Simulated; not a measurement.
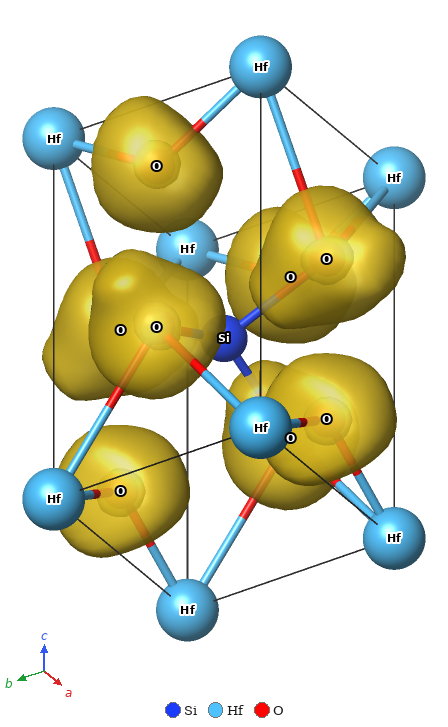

HfSiO$_{4}$. Isosurface of the electron localisation function at 0.65 (yellow), seen at an oblique angle. Core shells and regions of very low density are left out. Sticks mark near contacts.

Space group P-4m2; a cell that goes back to a database of computed crystals (as listed there, or changed since), not necessarily the ambient phase; started from the tetragonal host prototype, which need not be the ambient phase.

Level of theory: DFT, r2SCAN, plane waves, PAW.

Input file:

```
crystal:
  lattice:
    - [3.316116791, 0.0, 0.0]
    - [0.0, 3.316116791, 0.0]
    - [0.0, 0.0, 5.7690040846]
  atoms:
    - { symbol: Si, position: [0.5, 0.5, 0.5] }
    - { symbol: Hf, position: [0.0, 0.0, 0.0] }
    - { symbol: O, position: [0.5, 0.0, 0.6223781974] }
    - { symbol: O, position: [0.0, 0.5, 0.8245681059] }
    - { symbol: O, position: [0.0, 0.5, 0.3776218026] }
    - { symbol: O, position: [0.5, 0.0, 0.1754318941] }
kpoints:
  mp_grid: { grid: [8, 8, 4] }
hamiltonian:
  xc: r2scan
scf:
  occupations: { method: fermi_dirac, width: 0.02 }
relax:
  f_tol: 0.005
  cell: {}
output:
  write_density: true
  write_potential: true
  elf: true
  volumetric_format: npy
```

Run with:

```sh
dft run input.yaml --threads 2 --pin off --max-ram 29491MiB --backend cpu --events-out ev --progress --plain --runs-dir out
```

Below, planes, directions and counts refer to the conventional cell (a = 3.29 Å, b = 3.29 Å, c = 5.70 Å, α = 90.00°, β = 90.00°, γ = 90.00°).

The fields are those of the relaxed geometry.

**Where are the electrons localised?**

The ELF exceeds this value in two regions on O in which the atom's valence shell and bonds are merged and two regions wrapped around O (the valence shell of each), counted in one cell of 6 atoms. Regions shared between cells count once. Profiles from the grid: Si–O (1.78 Å): the ELF peaks at about 0.85 between the atoms, as expected for a shared but strongly polarised pair. Hf–O (1.93 Å): the ELF peaks at about 0.80 in the valence shell of O, 0.6 Å from its nucleus, and drops to about 0.20 between the two atoms: no shared electron pair shows on this line.

**Does the calculation give a band gap?**

It is gapped, with a Kohn–Sham gap of 3.2 eV on the k-point mesh, an upper bound to the gap of this method.

The r2SCAN relaxation behind this (6 atoms in its input) needed 48 s on 2 threads of AMD EPYC 7R13 (Zen 3), with a peak memory of 0.64 GiB. The machine was shared, so the time is rough. The program was a development build.
